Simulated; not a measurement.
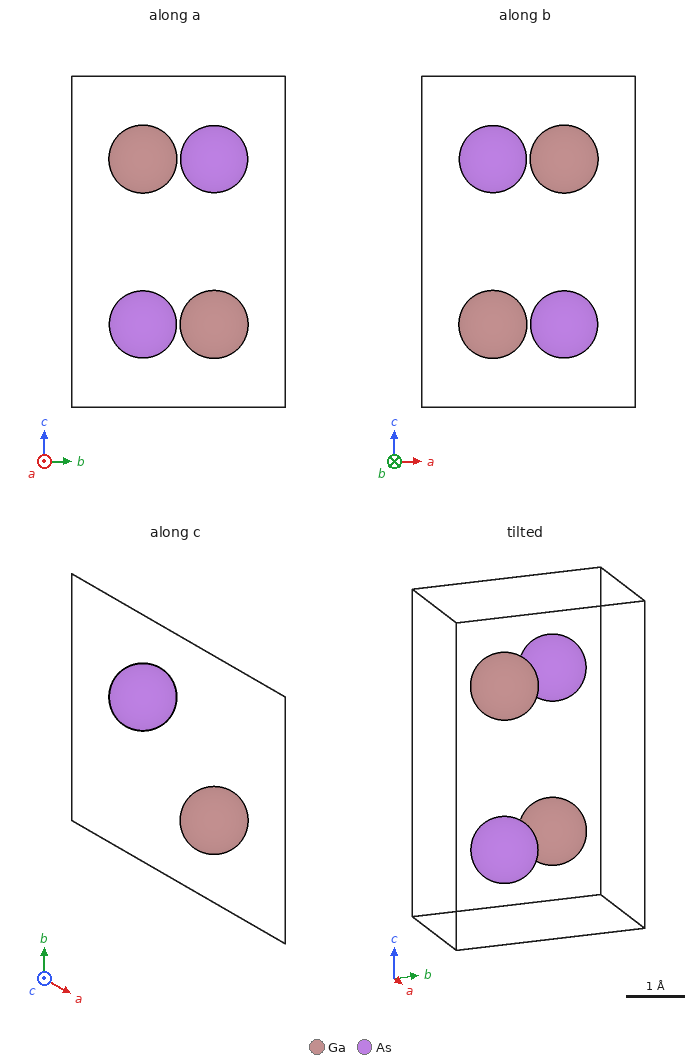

This spheres-only model is shown along the a axis, along the b axis, along the c axis and slightly off an axis. The edges of the conventional unit cell are marked.

Lattice parameters: a = 4.3259 Å, b = 4.3259 Å, c = 5.7964 Å, α = 90.000°, β = 90.000°, γ = 120.000°.

> Reconstruct the structure as a CIF in P1 with every atom of the cell.

```cif
data_structure
_symmetry_space_group_name_H-M 'P 1'
_symmetry_Int_Tables_number 1
_cell_length_a 4.3259
_cell_length_b 4.3259
_cell_length_c 5.7964
_cell_angle_alpha 90.000
_cell_angle_beta 90.000
_cell_angle_gamma 120.000
_cell_volume 93.94
loop_
_atom_site_label
_atom_site_type_symbol
_atom_site_fract_x
_atom_site_fract_y
_atom_site_fract_z
_atom_site_occupancy
Ga1 Ga 0.3333 0.6667 0.2500 1
Ga2 Ga 0.6667 0.3333 0.7500 1
As1 As 0.6667 0.3333 0.2500 1
As2 As 0.3333 0.6667 0.7500 1
```

The cell started as a structure type filled with these elements by a generator (whether the compound takes this form wasn't checked). The geometry is the end of a relaxation with the program, DFT, PBE, plane waves, PAW.

The PBE relaxation behind this (4 atoms in its input) took 66 s of wall time on 2 threads of Intel Xeon at 2.5 GHz (Skylake/Cascade Lake), with a peak memory of 0.43 GiB. The host was shared, so the time is rough. The program was a development build.
